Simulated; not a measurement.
# Al2InAs3: what the fields show

```cif
data_structure
_symmetry_space_group_name_H-M 'P 1'
_symmetry_Int_Tables_number 1
_cell_length_a 4.0695
_cell_length_b 4.0695
_cell_length_c 9.9872
_cell_angle_alpha 90.000
_cell_angle_beta 90.000
_cell_angle_gamma 120.000
_cell_volume 143.24
loop_
_atom_site_label
_atom_site_type_symbol
_atom_site_fract_x
_atom_site_fract_y
_atom_site_fract_z
_atom_site_occupancy
Al1 Al 0.00000 0.00000 0.00755 1
Al2 Al 0.66667 0.33333 0.32741 1
In1 In 0.33333 0.66667 0.66383 1
As1 As 0.00000 0.00000 0.76560 1
As2 As 0.33333 0.66667 0.40240 1
As3 As 0.66667 0.33333 0.08320 1
```

Space group P3m1; a structure generated by program, which may or may not match a known phase; changed on purpose from its base cell (volume × 0.94, shape and atoms relaxed); computed pressure about 4 GPa in this cell.

Computed with DFT PBE, scalar-relativistic, plane waves, PAW.

The density is the valence pseudo-density of a PAW calculation; it isn't the true density close to the nuclei.

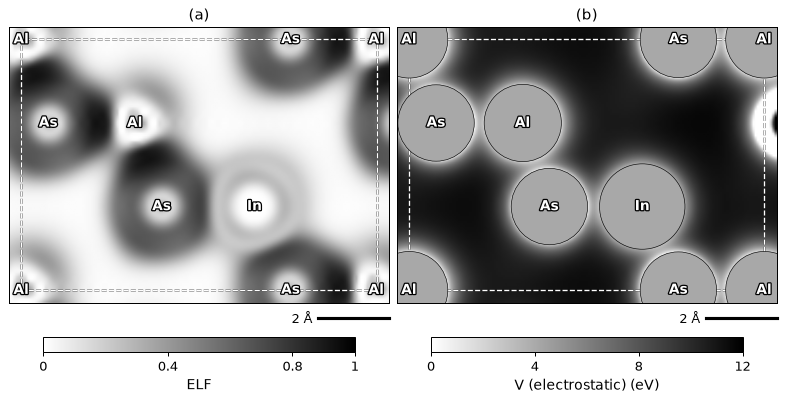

Figure 1. (a) electron localisation function; (b) electrostatic potential (local pseudopotential plus Hartree) felt by an electron on the (110) plane of the conventional cell. Grey discs cover the atomic cores in the potential map.

> What does the map show?

The plane passes through Al, In and As nuclei.
Al–As (2.42 Å): the ELF peaks at about 0.90 between the atoms; localised, covalent bonding.
In–As (2.56 Å): the ELF is about 0.55 at the midpoint.
Al–As (2.47 Å): the ELF peaks at about 0.90 between the atoms (localised, covalent bonding).
In–As (2.61 Å): the ELF is about 0.55 at the midpoint.
Outside the cores the potential energy rises away from the atoms and is highest about 2.4 Å from the nearest atoms; its zero is arbitrary.

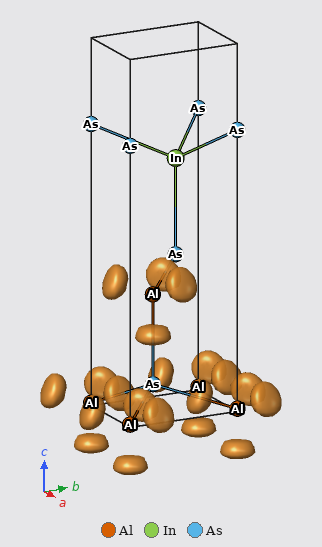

Figure 2. Isosurface of the ELF at 0.85 (orange), seen slightly off an axis. Only the valence region is drawn (cores and ρ < 0.01 e/Å³ removed). Sticks mark near contacts.

> Identify the bonds, lone pairs and shells in this picture.

At this value the surface marks out eight regions between bonded Al–As atoms (shared pairs), counted in one cell of 6 atoms. Regions shared between cells count once.

> Metal or insulator at this level of theory?

It is gapped, with a Kohn–Sham gap of 1.0 eV at the computed k-points (the band edges may lie off the mesh, which would make the gap smaller).

The PBE fixed-volume relaxation behind this (6 atoms in its input) took 18 s (wall time) on 4 threads of Arm Neoverse V1, with a peak memory of 0.51 GiB. Launch command: `dft run input.yaml --threads 4 --pin off --max-ram 8192MiB --backend cpu --events-out ev --progress --plain --runs-dir out`. The host was shared with other jobs. The program was a development build.
